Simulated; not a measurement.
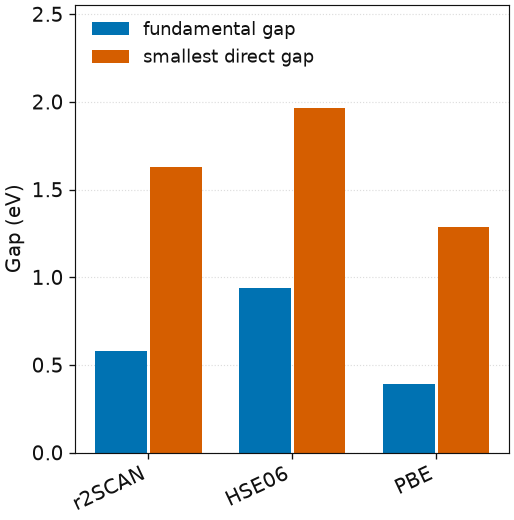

Gaps of Si, space group P6_3/mmc, 4 atoms in the cell, lonsdaleite (2H) type, biaxial (xy) strain −1.7%, at several levels of theory on one cell (plane waves and PAW; edges over the mesh and the special points).

Q: How does the gap depend on the level, and does its kind change?

A: In rising order: PBE 0.39 eV, r2SCAN 0.58 eV and HSE06 0.94 eV. It is indirect at every level.

Wall times with 4 atoms in the input: PBE single point, 1.2 s; r2SCAN single point, 2.7 s; HSE06 single point, 35 s. They ran on 4 threads (processor not recorded). This isn't a like-for-like benchmark. The program was a development build.
